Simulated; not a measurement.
## Sr₈Ti₈O₂₃ (charge +2): single-point calculation (part 2 of 2)

Sr₈Ti₈O₂₃ (defect cell, 39 atoms in the cell, total charge +2); DFT, HSE06, PAW, plane waves; cutoff 420 eV, 1×1×1 k-mesh, Fermi–Dirac smearing of 0.01 eV.

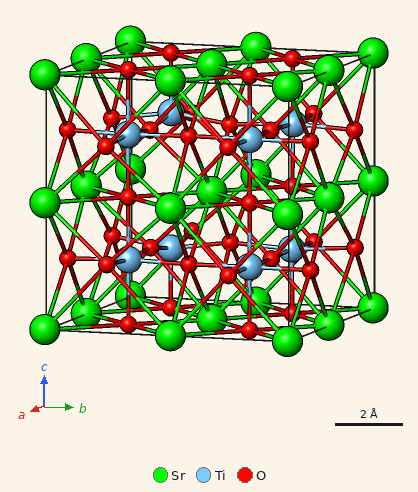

**Figure 1.** The structure (ball-and-stick view of the cell of the calculation, seen slightly off an axis).

## Output, continued
```
--- Forces (eV/Å), atoms counted from 1 ---
  atom   1  Sr     0.01269423     0.01117446    -0.00251484
  atom   2  Sr    -0.00045575     0.00020489     0.01230536
  atom   3  Sr     0.00682516    -0.00719489    -0.00039449
  atom   4  Sr     0.00200831    -0.00158445     0.00023104
  atom   5  Sr    -0.00650344     0.00758214    -0.00013845
  atom   6  Sr    -0.00062210     0.00068264     0.00074095
  atom   7  Sr    -0.01279798    -0.01238318     0.00267013
  atom   8  Sr     0.00062287     0.00166166    -0.01298358
  atom   9  Ti    -0.01679094    -0.01750124    -0.18827938
  atom  10  Ti     0.01559993     0.01500153     0.18993159
  atom  11  Ti    -0.00160099     0.00581092     0.05831386
  atom  12  Ti    -0.00035299    -0.00593110    -0.06290736
  atom  13  Ti     0.00478257    -0.00041373     0.05854609
  atom  14  Ti    -0.00764388     0.00011217    -0.06220318
  atom  15  Ti    -0.00455397    -0.00507235     0.01041652
  atom  16  Ti     0.00316965     0.00351260    -0.01157137
  atom  17  O     -0.00236133     0.00111919     0.00061892
  atom  18  O     -0.00163422    -0.00158047     0.00637462
  atom  19  O     -0.00156707    -0.00052045     0.00671462
  atom  20  O      0.00105743     0.00052996    -0.00202705
  atom  21  O     -0.00035087     0.00138454    -0.00011172
  atom  22  O     -0.00196405     0.00128882     0.00108615
  atom  23  O     -0.00047250     0.00109112     0.00275797
  atom  24  O      0.16553732    -0.02633205    -0.04827668
  atom  25  O      0.08963878     0.01883166     0.03500742
  atom  26  O      0.03762452    -0.01433428    -0.00347857
  atom  27  O      0.00927965     0.01220448    -0.00326879
  atom  28  O     -0.08906966    -0.01956198    -0.03699473
  atom  29  O     -0.16760151     0.02286482     0.05328833
  atom  30  O     -0.00474363    -0.01465453     0.00221134
  atom  31  O     -0.02996723     0.01171912    -0.00301865
  atom  32  O     -0.02358200     0.16771688    -0.05410904
  atom  33  O      0.01870864     0.09158622     0.03593299
  atom  34  O     -0.01888112    -0.08754076    -0.03627654
  atom  35  O      0.02573161    -0.16425855     0.04778596
  atom  36  O     -0.01385910     0.03531841     0.00185428
  atom  37  O      0.01399665     0.00700755    -0.00285328
  atom  38  O     -0.01303696    -0.00584043     0.00284392
  atom  39  O      0.01313765    -0.03370084     0.00177523
  max |Σ_I F_I| component: 1.70e-6 eV/Å
--- Charged-cell corrections in eV (Makov–Payne, q = +2.000 e, ε = 300.000) ---
  F (periodic)     = -61504.040228  (uncorrected; the corrections below are reported, never added to it)
  E_corr1          = +0.034997  (monopole, q²α_M/2εL)
  F Makov-Payne    = -61504.005231  (F + E_corr1; no measured alignment; for a localised charge, not one spread in a band: unchecked)
--- Band table (eV) ---
  k-point 0: bands = ["-51.8134", "-51.8109", "-51.7473", "-51.7471", "-51.7450", "-51.7447", "-51.6179", "-51.6154", "-26.7453", "-26.6503", "-26.4542", "-26.4531", "-26.4456", "-26.4446", "-26.4201", "-26.4174", "-26.3964", "-26.3926", "-26.3875", "-26.3859", "-26.3674", "-26.3666", "-26.3658", "-26.3630", "-26.3566", "-26.3557", "-26.3191", "-26.2757", "-26.2711", "-26.2671", "-26.2635", "-26.2611", "-25.4674", "-25.4498", "-25.4475", "-25.4364", "-25.1622", "-25.1471", "-25.1386", "-25.1263",
      "-10.5597", "-10.1215", "-10.0259", "-9.9923", "-9.8393", "-9.6023", "-9.5596", "-9.4240", "-9.1624", "-9.1051", "-9.0894", "-9.0362", "-9.0216", "-8.9999", "-8.9755", "-8.9629", "-8.9266", "-8.9014", "-8.8894", "-8.8881", "-8.8570", "-8.7936", "-8.7514", "-6.3835", "-6.3521", "-6.2733", "-6.2308", "-6.2253", "-6.1724", "-6.1444", "-6.1362", "-6.1225", "-6.0917", "-6.0204", "-5.9817", "-5.9474", "-5.9383", "-5.9021", "-5.8792", "-5.8548",
      "-5.8368", "-5.7647", "-5.7402", "-5.7251", "-5.6582", "-5.6212", "-5.6067", "3.9203", "4.1933", "4.2101", "4.2526", "4.3039", "4.3774", "4.4041", "4.4685", "4.4727", "4.5865", "4.6244", "4.6575", "4.6890", "4.7040", "4.7607", "4.7930", "4.9756", "5.0994", "5.2123", "5.4130", "5.4331", "5.4658", "5.5190", "5.5377", "5.6598", "5.6905", "5.7406", "5.7607", "5.7932", "5.8078", "5.8086", "5.8817", "5.9333",
      "5.9727", "6.0142", "6.0983", "6.1879", "6.2053", "6.3449", "6.5180", "6.5602", "6.6823", "6.9895", "6.9947", "7.1535", "7.1974", "7.4053", "7.4076", "7.5075", "7.5788", "7.6057", "7.6142", "7.6452", "7.6708", "7.6710", "7.7142", "7.7302", "7.7559", "7.8261", "7.8563", "7.9646", "8.0487", "8.1300", "8.1340", "8.3009", "8.5711", "8.5781", "8.6753", "8.7184", "12.8499", "12.9770", "12.9950", "13.0775",
      "13.1004", "13.1408", "13.1785", "13.7476", "13.8667", "14.1572", "14.2187", "14.2512", "14.2603", "14.2999", "14.3326", "14.3371", "14.3492", "14.3574", "14.4145", "14.7168", "14.7697", "14.7834", "14.9054", "14.9281", "14.9378", "15.4322", "15.6658", "15.6746", "15.6957", "15.7250", "16.0510", "16.4162", "16.4958", "16.7871", "16.8454", "17.0467", "17.4843", "17.4893", "17.5589"]
--- Löwdin populations: 39 sites ---
  site symbol       q [e]
     0     Sr      8.2500
     1     Sr      8.2560
     2     Sr      8.2511
     3     Sr      8.2569
     4     Sr      8.2511
     5     Sr      8.2569
     6     Sr      8.2500
     7     Sr      8.2560
     8     Ti     10.6170
     9     Ti     10.6170
    10     Ti     10.5686
    11     Ti     10.5687
    12     Ti     10.5687
    13     Ti     10.5686
    14     Ti     10.5987
    15     Ti     10.5986
    16      O      6.7544
    17      O      6.9446
    18      O      6.8701
    19      O      6.9446
    20      O      6.8702
    21      O      6.9352
    22      O      6.9374
    23      O      6.9146
    24      O      6.9069
    25      O      6.9253
    26      O      6.9203
    27      O      6.9067
    28      O      6.9145
    29      O      6.9201
    30      O      6.9257
    31      O      6.9143
    32      O      6.9067
    33      O      6.9068
    34      O      6.9147
    35      O      6.9254
    36      O      6.9202
    37      O      6.9203
    38      O      6.9256
  spilling = 0.007506 (of n_electrons = 312.000000)
```

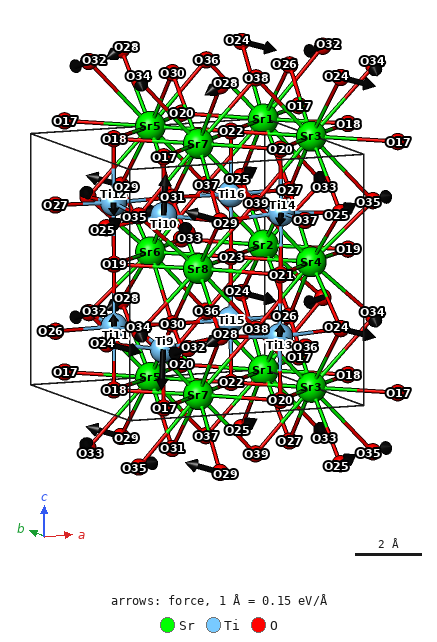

**Figure 2.** Forces on the atoms as black arrows (ball-and-stick view of the cell of the calculation, seen slightly off an axis; bonded neighbours outside the cell are drawn too; atoms are numbered from 1 in the order of the input); the smallest are left out. The largest act on Ti9, Ti10 (0.19 eV/Å); O29, O32 (0.18 eV/Å); O24, O35 (0.17 eV/Å); O25, O28, O33, O34 (0.10 eV/Å), among others. 

The run was set up as follows.

## Input
```yaml
crystal:
  lattice:
    - [7.782821, 0.000000, 0.000000]
    - [0.000000, 7.782821, 0.000000]
    - [0.000000, 0.000000, 7.782821]
  atoms:
    - { symbol: Sr, position: [0.990790, 0.990738, 0.999531] }
    - { symbol: Sr, position: [0.991346, 0.991284, 0.497273] }
    - { symbol: Sr, position: [0.991383, 0.508282, 0.999612] }
    - { symbol: Sr, position: [0.991158, 0.508529, 0.499620] }
    - { symbol: Sr, position: [0.508452, 0.991160, 0.999598] }
    - { symbol: Sr, position: [0.508511, 0.991188, 0.499614] }
    - { symbol: Sr, position: [0.509026, 0.508898, 0.999666] }
    - { symbol: Sr, position: [0.508448, 0.508382, 0.501993] }
    - { symbol: Ti, position: [0.248589, 0.248201, 0.233334] }
    - { symbol: Ti, position: [0.251562, 0.251162, 0.766082] }
    - { symbol: Ti, position: [0.249550, 0.746115, 0.253122] }
    - { symbol: Ti, position: [0.250002, 0.753308, 0.745368] }
    - { symbol: Ti, position: [0.746350, 0.249591, 0.253597] }
    - { symbol: Ti, position: [0.753555, 0.250033, 0.745846] }
    - { symbol: Ti, position: [0.748966, 0.749028, 0.249219] }
    - { symbol: Ti, position: [0.750572, 0.750620, 0.750030] }
    - { symbol: O, position: [0.250793, 0.249266, 0.999720] }
    - { symbol: O, position: [0.249837, 0.750244, 0.000025] }
    - { symbol: O, position: [0.250345, 0.749562, 0.499911] }
    - { symbol: O, position: [0.749466, 0.250038, 0.999621] }
    - { symbol: O, position: [0.750461, 0.249629, 0.499634] }
    - { symbol: O, position: [0.750312, 0.749639, 0.999737] }
    - { symbol: O, position: [0.749831, 0.749978, 0.499747] }
    - { symbol: O, position: [0.008754, 0.252674, 0.269258] }
    - { symbol: O, position: [0.004879, 0.247362, 0.732320] }
    - { symbol: O, position: [0.001357, 0.751141, 0.248415] }
    - { symbol: O, position: [0.999572, 0.748739, 0.751584] }
    - { symbol: O, position: [0.495062, 0.252276, 0.267984] }
    - { symbol: O, position: [0.491165, 0.247502, 0.728840] }
    - { symbol: O, position: [0.500483, 0.751358, 0.247614] }
    - { symbol: O, position: [0.498667, 0.748484, 0.751861] }
    - { symbol: O, position: [0.252413, 0.008727, 0.270553] }
    - { symbol: O, position: [0.247638, 0.004822, 0.731678] }
    - { symbol: O, position: [0.252511, 0.495005, 0.267353] }
    - { symbol: O, position: [0.247213, 0.491119, 0.730108] }
    - { symbol: O, position: [0.751408, 0.001212, 0.247732] }
    - { symbol: O, position: [0.748512, 0.999432, 0.751853] }
    - { symbol: O, position: [0.751155, 0.500326, 0.247876] }
    - { symbol: O, position: [0.748751, 0.498541, 0.751189] }
  symmetry: { detect: false }
kpoints:
  mp_grid: { grid: [1, 1, 1], shift: [0.25, 0.25, 0.25] }
hamiltonian:
  xc: hse06
total_charge: 2
scf:
  occupations: { method: fermi_dirac, width: 0.01 }
output:
  forces: true
  eigenvalues: true
  populations: true
  charged_corrections: { epsilon: 300 }
  eigenstates: { kpoints: [[0.25, 0.25, 0.25]], e_range: [-6.0, 6.0], localisation: true }
```

Launched with:
```bash
dft run in.yaml --threads 8 --pin off --max-ram 17100MiB --runs-dir r --events-out ev --progress --plain
```

## Key numbers

| quantity | value |
| --- | --- |
| outcome | converged |
| electrons treated | 312 |
| free energy | −61504.0402 eV |
| Fermi energy | 10.784 eV |
| largest force (length of the vector) | 0.191 eV/Å |
| hardware | 8 threads of Arm Neoverse-V2, 18 GiB of memory available, shared host |
| wall time | 79 s (CPU time 9.8 min) |
| peak memory | 2 GiB |

The k-point mesh may be coarse for a cell of this size, so the results may not be converged.
